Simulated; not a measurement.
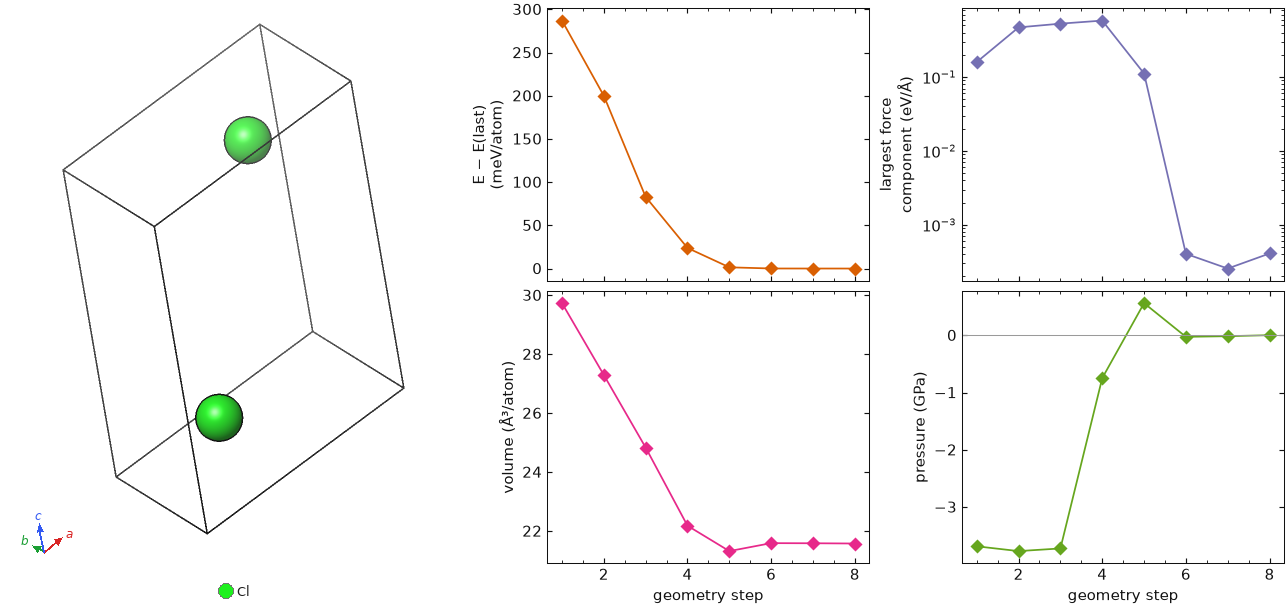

Beside the plot: the structure at the start.

History of a geometry optimisation. Atoms and cell relax. A closing SCF on a freshly chosen basis isn't drawn.

Cl (R-3m, 2 atoms in the cell); DFT PBEsol, scalar-relativistic, plane waves, PAW; cutoff 420 eV, 18×18×18 k-mesh, Gaussian smearing of 0.1 eV.

Question: How did the optimisation end?

Answer: The optimisation met its thresholds at geometry 8, counting the start as the first. The energy fell by about 290 meV/atom from the first step to the last. The largest force component goes from about 0.16 eV/Å at the start to 4 × 10⁻⁴ eV/Å at the end, with a peak of 0.58 eV/Å at step 4.

Question: Was the starting cell too large or too small?

Answer: The volume shrinks from 29.7 to 21.6 Å³ per atom (−27 %), as the pressure goes from −3.7 GPa to about 0 GPa. The start was expanded.

Question: By which step was nine tenths of the energy gained?

Answer: By step 4 of 8.

Cost: the PBEsol cell relaxation behind this (2 atoms in its input) took 2.2 min of wall time on one thread (processor not recorded). The program was a development build.
